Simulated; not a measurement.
Single-point calculation, with input and output: Zn

- system: Zn (slab, 6 atoms in the cell)
- method: DFT, PBE, all-electron LAPW, scalar-relativistic, no spin polarisation

It belongs to a series of runs on one base structure; here: vacuum of 7 Å, LAPW. Figures and captions count atoms from 1; the log counts them from 0 in places.

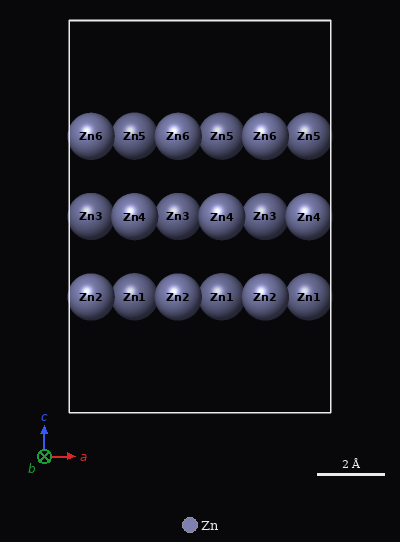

Figure 1. The structure (spheres-only view of the 3 × 1 repeat of the cell, with the vacuum cut short, along the b axis; atoms are numbered from 1 in the order of the input).

Results in brief:

```tsv
quantity	value
outcome	converged
electrons in bands	120
free energy	−293237.1638 eV
Fermi energy	6.033 eV
largest force (length of the vector)	0.010 eV/Å
hardware	2 threads of Arm Neoverse V2, 24 GiB of memory available, shared host
wall time	92 s (CPU time 3.1 min)
peak memory	0.78 GiB
```

Notes:

Warnings of the run: the density in the vacuum is higher than it should be, so vacuum levels may be off.

Input:
```yaml
crystal:
  lattice:
    - [2.6358129023, 0.0, 0.0]
    - [0.0, 5.0929172529, 0.0]
    - [0.0, 0.0, 11.8674]
  atoms:
    - { symbol: Zn, position: [0.75, 0.75, 0.2954741725] }
    - { symbol: Zn, position: [0.25, 0.25, 0.2949253291] }
    - { symbol: Zn, position: [0.25, 0.75, 0.500273555] }
    - { symbol: Zn, position: [0.75, 0.25, 0.499726438] }
    - { symbol: Zn, position: [0.75, 0.75, 0.7050746709] }
    - { symbol: Zn, position: [0.25, 0.25, 0.7045258297] }
kpoints:
  mp_grid: { grid: [14, 7, 1] }
scf:
  occupations: { method: fermi_dirac, width: 0.1 }
hamiltonian:
  xc: pbe
  pseudopotentials: { kind: all_electron, lapw: { basis_error: 0.001 } }
output:
  forces: true
  stress: true
  eigenvalues: true
efield:
  axis: 3
  amplitude: 0
  dipole_correction: true
```

Launch command:
```bash
dft run input.yaml --threads 2 --pin off --max-ram 4096MiB --backend cpu --events-out ev --progress --plain --runs-dir out
```

The program's output:
```
LAPW: plane waves up to 8.452 Å⁻¹, error target 1.0e-3 eV per atom; small_component_spin mean_spin; Zn in spheres of 1.318 Å, 20 of its electrons in bands, Dirac shells [] (how accurate: hamiltonian.pseudopotentials.lapw.basis_error, Limitations)
Engine: dft, aarch64-unknown-linux-gnu
Pseudopotentials: kind: all_electron
Pseudopotential: Zn, LAPW, valence charge 20, lapw/all_electron/scalar/gaussian/Zn, Koelling and Harmon's equation, gaussian nucleus
Functional definition: PBE
  parameter kappa = 0.804
  parameter beta = 0.06672455060314922
  exchange = pbe_x(kappa = kappa, mu = beta*pi^2/3)
  correlation = pbe_c(beta = beta)
Crystal: 6 atoms, lattice volume = 159.308 Å³
Basis set: ecut = 272.1957182355116 eV, 1645 PW (Γ), exchange–correlation at level 2
Bands: 72, of which v1, the nominal top of the filled ones, is band 60 counted from 1 (59 counted from 0)
Symmetry: 4 space group operations
k-points: 32 of 98
Non-local potential: Zn, projectors of the file, none
Initial density: superposition of atomic densities (neutral atoms: chi_scale 0, normalization atom)
Initial wavefunctions: plane waves of lowest kinetic energy (no species holds an atomic orbital)
Functional: x = pbe(κ = 0.804, μ = 0.2195149727645171), c = pbe(β = 0.06672455060314922)
iter 1 solved again at ethr=3.09e-4 eV; its pass at ethr=1.00e-1 eV (dr2=3.71e-1 eV) is discarded
SCF iter   1: F=—  HF=-293237.627557 eV  |F-HF|=—  |Δ(HF+E_count)|=         —  Δρ=1.51e-2  dr2=3.73e-1  ethr=3.09e-4  p=0.000 e·Å  D=6.94e-10 V/Å  ΔV_dip=-0.00 eV  dr2_dipole=6.41e-16  V_vac-E_F(+/−)=4.10/4.20 eV  ⟨swp⟩=3.1  Hψ=14713  notcnv=0
efield: sawtooth ramp at fractional position 0.9500 (placed from the atoms, in the widest stretch of the axis that holds none; the zero of the levels goes with the place), width 0.1000; the density the first Hamiltonian is built on has a dipole p = 0.000 e·Å; the dipole correction subtracts the counter field D = 6.78e-10 V/Å, which shifts the + side's vacuum level by -0.00 eV against the − side's; the planar-averaged density in the ramp window peaks in size at 9.1e-3 e/Å³
preconditioner: auto → LDOS  [metal: Δε(μ)=0.043 eV  Ē_g=10.667 eV  σ=0.100 eV  W_gap=0.11  n_scr=38 (ndim 8)  ℏωp=25.0 eV  f_vac=0.355  D(μ)=1.97/eV (n_scr^D=10)  β→1.0]
iter 2 solved again at ethr=1.39e-5 eV; its pass at ethr=3.09e-4 eV (dr2=1.67e-2 eV) is discarded
SCF iter   2: F=—  HF=-293238.933590 eV  |F-HF|=—  |Δ(HF+E_count)|=    1.31e0  Δρ=3.33e-3  dr2=1.67e-2  ethr=1.39e-5  p=0.000 e·Å  D=7.71e-9 V/Å  ΔV_dip=-0.00 eV  dr2_dipole=4.89e-15  V_vac-E_F(+/−)=4.18/4.27 eV  ⟨swp⟩=2.0  Hψ=12831  notcnv=0  recentre
SCF iter   3: F=—  HF=-293237.229681 eV  |F-HF|=—  |Δ(HF+E_count)|=    1.70e0  Δρ=6.55e-3  dr2=5.93e-2  ethr=1.39e-5  p=0.000 e·Å  D=2.36e-9 V/Å  ΔV_dip=-0.00 eV  dr2_dipole=5.30e-18  V_vac-E_F(+/−)=4.08/4.18 eV  ⟨swp⟩=3.0  Hψ=8189  notcnv=0
SCF iter   4: F=—  HF=-293237.162060 eV  |F-HF|=—  |Δ(HF+E_count)|=   6.76e-2  Δρ=1.08e-3  dr2=1.53e-3  ethr=1.39e-5  p=0.000 e·Å  D=3.64e-9 V/Å  ΔV_dip=-0.00 eV  dr2_dipole=2.34e-17  V_vac-E_F(+/−)=4.05/4.15 eV  ⟨swp⟩=3.0  Hψ=7358  notcnv=0
SCF iter   5: F=—  HF=-293237.163887 eV  |F-HF|=—  |Δ(HF+E_count)|=   1.83e-3  Δρ=1.95e-4  dr2=7.64e-5  ethr=1.28e-6  p=0.000 e·Å  D=3.12e-9 V/Å  ΔV_dip=-0.00 eV  dr2_dipole=4.71e-18  V_vac-E_F(+/−)=4.02/4.12 eV  ⟨swp⟩=3.0  Hψ=6855  notcnv=0
SCF iter   6: F=—  HF=-293237.163766 eV  |F-HF|=—  |Δ(HF+E_count)|=   1.21e-4  Δρ=1.06e-4  dr2=1.45e-5  ethr=6.37e-8  p=0.000 e·Å  D=3.28e-9 V/Å  ΔV_dip=-0.00 eV  dr2_dipole=1.00e-19  V_vac-E_F(+/−)=4.02/4.11 eV  ⟨swp⟩=3.0  Hψ=6966  notcnv=0
SCF iter   7: F=—  HF=-293237.163752 eV  |F-HF|=—  |Δ(HF+E_count)|=   1.39e-5  Δρ=4.92e-5  dr2=3.13e-6  ethr=1.21e-8  p=0.000 e·Å  D=3.26e-9 V/Å  ΔV_dip=-0.00 eV  dr2_dipole=1.13e-20  V_vac-E_F(+/−)=4.02/4.11 eV  ⟨swp⟩=3.0  Hψ=6822  notcnv=0
SCF iter   8: F=—  HF=-293237.163758 eV  |F-HF|=—  |Δ(HF+E_count)|=   5.15e-6  Δρ=1.04e-5  dr2=1.52e-7  ethr=2.61e-9  p=0.000 e·Å  D=3.21e-9 V/Å  ΔV_dip=-0.00 eV  dr2_dipole=1.48e-19  V_vac-E_F(+/−)=4.02/4.11 eV  ⟨swp⟩=3.0  Hψ=6880  notcnv=0
SCF iter   9: F=-293237.163758 eV  HF=-293237.163758 eV  |F-HF|=1.94e-8  |Δ(HF+E_count)|=   2.30e-7  Δρ=1.05e-6  dr2=1.89e-9  ethr=1.27e-10  p=0.000 e·Å  D=3.64e-9 V/Å  ΔV_dip=-0.00 eV  dr2_dipole=5.26e-18  V_vac-E_F(+/−)=4.02/4.11 eV  ⟨swp⟩=3.0  Hψ=6883  notcnv=0
WARN: efield: at this solve's end the planar-averaged density reaches 8.75e-3 e/Å³ inside the ramp window [0.8657, 0.1343] (bound 1e-5 e/Å³); the window's nearer edge stands 1.91 Å from this solve's nearest atom along the axis. Its work functions, free energy, forces, stress, dipole, levels and responses can be off, and this figure does not tell by how much. The cell may have no vacuum along `efield.axis`. A short vacuum, a low `basis.ecutwfc` or `basis.ecutrho_ratio` and negative occupations (`scf.occupations.method`) can put density there. See the manual's quickstart, § The vacuum guard
SCF 1 converged in 9 iterations: F = -293237.163758 eV  dr2 = 1.89e-9
SCF converged after 9 iterations
Free energy (F): -293237.163758 eV
Harris-Foulkes:  -293237.163758 eV  (|F-HF|=1.94e-8)
Internal energy: -293237.094553 eV  (E = F + TS)
E sigma→0 (E₀):  -293237.129155 eV
Entropy (-TS):   -0.069205 eV (-11.534 meV/atom)
Fermi energy:    6.032612 eV
Dipole field:    D = 0.000000 V/Å  (p = 0.000000 e·Å, saw-weighted, corrected)
Work function:   Φ+ = 4.1832 eV (in doubt: plateau slope 7.4e-1 eV/Å)   Φ− = 4.2124 eV (in doubt: plateau slope 3.1e-1 eV/Å)
Levels:          The Fermi level and band energies are counted from a zero that moves with the ramp; work functions are not
Vacuum region:   at the solve's end the planar-averaged density reaches 8.75e-3 e/Å³ inside the ramp window [0.8657, 0.1343] (bound 1e-5 e/Å³)
--- Per-component energies (eV) ---
  E_band       = -4142.906700
  E_kinetic    = 298624.805523
  E_xc         = -11696.660257
  E_efield     = 0.000000  (sawtooth field / dipole correction)
  E_electrostatic = -580165.239820  (all electrons and nuclei)
  E_smearing   = -0.069205  (= −TS)
  E_closure    = 0.000000  (closes the sum)
  E_atoms      = -293231.489433  (free atoms, spherical and without spin; not in F)
  Σ components = -293237.163758   (vs F -293237.163758, Δ=0.00e0)
  Basis errors (estimates in eV, not in F): energy 3.6e-4 per atom: plane waves 3.3e-4 (1.9e-4 summed), levels above the bands 5.8e-32, relativity 2.4e-8, radial functions 2.8e-5, core shells 2.1e-10; eigenvalues (radial functions only) 1.2e-6; not estimated: angular momenta, meshes, grids; target (lapw.basis_error) 1.0e-3; muffin-tin radii Zn 1.318 Å
--- Forces (eV/Å), atoms counted from 1 ---
  atom   1  Zn    -0.00000000     0.00000000     0.00522440
  atom   2  Zn    -0.00000000    -0.00000000     0.00994395
  atom   3  Zn     0.00000000    -0.00000000    -0.00215307
  atom   4  Zn    -0.00000000     0.00000000     0.00215336
  atom   5  Zn     0.00000000     0.00000000    -0.00994411
  atom   6  Zn     0.00000000    -0.00000000    -0.00522452
  max |Σ_I F_I| component: 1.36e-9 eV/Å
--- Stress (GPa, compression-positive) ---
       -4.140547       0.000000       0.000000
        0.000000      -4.930825       0.000000
        0.000000       0.000000       0.062455
  P = ⅓ Tr σ = -3.0030 GPa (-30.030 kbar)
--- Band table (eV; the first three rows and the last of 32) ---
  k-point 0: bands = ["-120.1384", "-120.1376", "-120.0233", "-120.0233", "-120.0225", "-120.0225", "-74.3037", "-74.3026", "-74.2988", "-74.2877", "-74.2752", "-74.2730", "-74.1960", "-74.1956", "-74.1949", "-74.1945", "-74.1822", "-74.1822", "-74.1711", "-74.1711", "-74.1596", "-74.1596", "-74.1574", "-74.1574", "-3.0484", "-1.9694", "-1.8665", "-1.8664", "-1.7483", "-1.6576", "-1.5975", "-1.4291", "-1.2570", "-1.2363", "-1.2104", "-1.1785", "-1.1735", "-0.9957", "-0.9853", "-0.9475", "-0.9109", "-0.9033", "-0.8663", "-0.8545", "-0.8440", "-0.7369", "-0.7291", "-0.7159", "-0.6835", "-0.6589", "-0.5975", "-0.5779", "-0.5669", "-0.5272", "-0.4776", "-0.4746", "1.7077", "3.5033", "3.5731", "4.6009", "4.7476", "5.1421", "7.0697", "7.3474", "7.9200", "9.4294", "11.4192", "11.9502", "13.1444", "13.4918", "14.0019", "16.8996"]
  k-point 1: bands = ["-120.1383", "-120.1376", "-120.0233", "-120.0233", "-120.0226", "-120.0226", "-74.3036", "-74.3027", "-74.2982", "-74.2882", "-74.2751", "-74.2731", "-74.1959", "-74.1956", "-74.1949", "-74.1946", "-74.1816", "-74.1816", "-74.1717", "-74.1717", "-74.1595", "-74.1595", "-74.1575", "-74.1575", "-2.9351", "-1.8986", "-1.8619", "-1.8355", "-1.7430", "-1.6505", "-1.5726", "-1.4187", "-1.2542", "-1.2328", "-1.2094", "-1.1749", "-1.1668", "-0.9856", "-0.9817", "-0.9769", "-0.9374", "-0.9149", "-0.8588", "-0.8475", "-0.8365", "-0.7570", "-0.7135", "-0.7093", "-0.6617", "-0.6176", "-0.6121", "-0.6102", "-0.5650", "-0.5291", "-0.4975", "-0.4943", "1.8009", "1.9266", "3.3297", "4.7459", "5.3274", "5.7183", "6.7358", "8.0326", "8.9509", "8.9642", "11.5379", "12.0580", "12.2984", "13.8635", "15.2608", "16.1147"]
  k-point 2: bands = ["-120.1382", "-120.1377", "-120.0232", "-120.0232", "-120.0227", "-120.0227", "-74.3035", "-74.3028", "-74.2967", "-74.2898", "-74.2747", "-74.2734", "-74.1958", "-74.1955", "-74.1950", "-74.1947", "-74.1801", "-74.1801", "-74.1732", "-74.1732", "-74.1592", "-74.1592", "-74.1578", "-74.1578", "-2.6153", "-1.8612", "-1.7702", "-1.7385", "-1.7311", "-1.6295", "-1.5041", "-1.3784", "-1.2474", "-1.2349", "-1.1980", "-1.1551", "-1.1241", "-1.1072", "-0.9715", "-0.9256", "-0.9236", "-0.9082", "-0.9042", "-0.8027", "-0.7951", "-0.7857", "-0.7522", "-0.7088", "-0.7063", "-0.6713", "-0.6692", "-0.5625", "-0.5501", "-0.5490", "-0.5346", "-0.3597", "0.5851", "1.9741", "2.0868", "4.3448", "5.1670", "7.4888", "7.5579", "8.3697", "9.1649", "10.3142", "11.7152", "11.8853", "12.3723", "14.5501", "14.7541", "14.9995"]
  k-point 31: bands = ["-120.1364", "-120.1364", "-120.0215", "-120.0215", "-120.0213", "-120.0213", "-74.3011", "-74.3011", "-74.2979", "-74.2979", "-74.2900", "-74.2900", "-74.1939", "-74.1939", "-74.1934", "-74.1934", "-74.1820", "-74.1820", "-74.1819", "-74.1819", "-74.1737", "-74.1737", "-74.1735", "-74.1735", "-1.6717", "-1.6717", "-1.6541", "-1.6541", "-1.5342", "-1.5342", "-1.5105", "-1.5105", "-1.4990", "-1.4990", "-1.2758", "-1.2758", "-0.9210", "-0.9210", "-0.8378", "-0.8378", "-0.8225", "-0.8225", "-0.8180", "-0.8180", "-0.6889", "-0.6889", "-0.6028", "-0.6028", "-0.5426", "-0.5426", "-0.4398", "-0.4398", "-0.4250", "-0.4250", "4.0519", "4.0519", "4.9138", "4.9138", "5.2036", "5.2036", "7.0931", "7.0931", "8.1417", "8.1417", "8.9661", "8.9661", "11.5779", "11.5779", "12.7687", "12.7687", "13.9781", "13.9781"]
```
